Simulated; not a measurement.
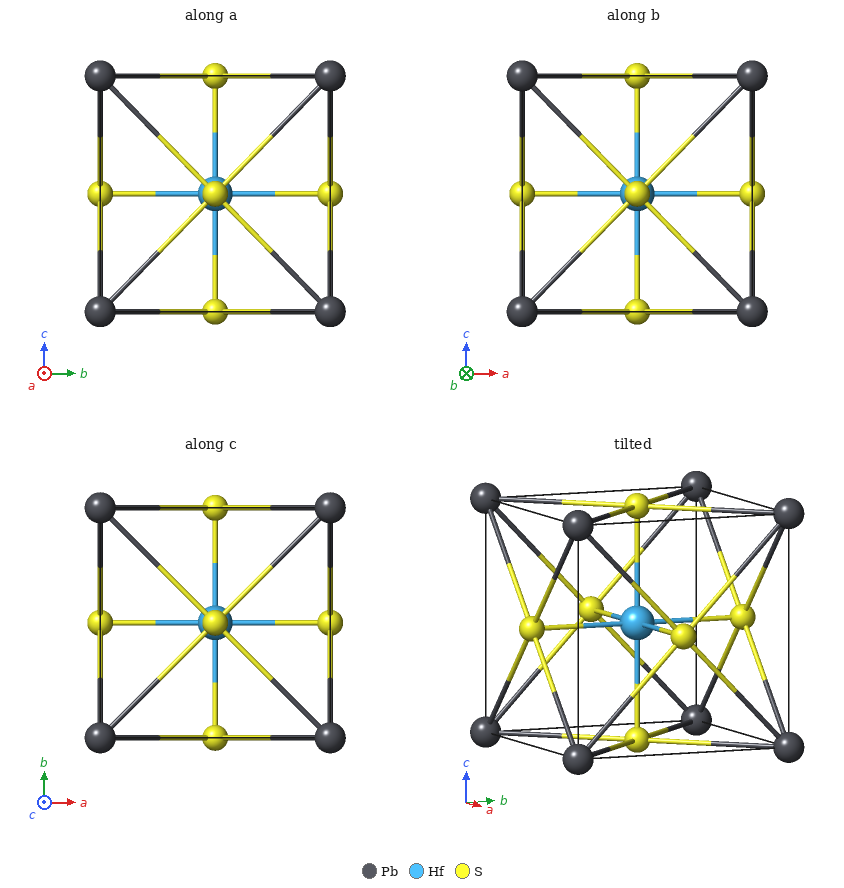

Drawn in the ball-and-stick manner and seen along the a axis, along the b axis, along the c axis and slightly off an axis. The parallelepiped is the conventional unit cell.

Lattice parameters: a = 4.949 Å, b = 4.949 Å, c = 5.072 Å, α = 90.00°, β = 90.00°, γ = 90.00°.

Express the structure as a table of Wyckoff sites.

Answer. Space group P4/mmm (No. 123).
```
atom  site       x       y       z
  Pb    1a  0.0000  0.0000  0.0000
  Hf    1d  0.5000  0.5000  0.5000
   S    1c  0.5000  0.5000  0.0000
   S    2e  0.5000  0.0000  0.5000
```

The cell started as a structure type filled with these elements by a generator (whether the compound takes this form wasn't checked). The cell was then strained or its atoms displaced on purpose. The program was used for an electronic-structure calculation on it.

Time and hardware: the PBE single point behind this (5 atoms in its input) took 10 s on 2 threads (processor not recorded). The program was a development build.
